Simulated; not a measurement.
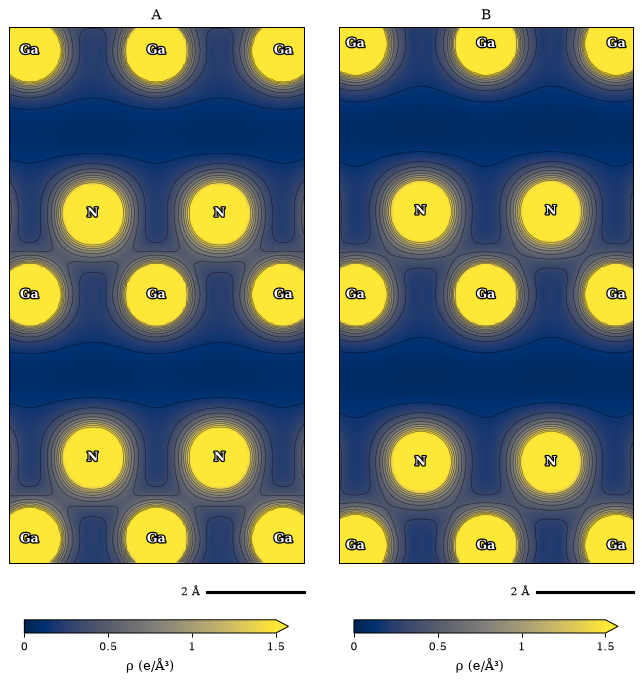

GaN. The valence electron density of two cells that differ in size, on the (110) plane of each (indices in the axes of the calculation cell), at one length scale and on one colour scale: B has 10.5 Å³ an atom and A 9.7.

All numbers below come from an electronic-structure code, Kohn-Sham DFT of a periodic cell, PBE, built-in PAW.

Core electrons are frozen (PAW), and the valence fields are smoothed inside the atomic spheres.

### What does the compression do to the bonding and the properties?

From the larger cell to the smaller, the shortest Ga–N contact goes from 2.20 to 2.14 Å, and the density at its midpoint from 0.45 to 0.5 e/Å³; the pressure goes from −3.3 to 12 GPa.

Of two timed runs behind this (PBE single point; inputs of 2 atoms), the shorter took 1.8 s of wall time and the longer 2 s, on one thread of Intel Xeon at 2.3 GHz. The hosts were shared, and the program was a development build.
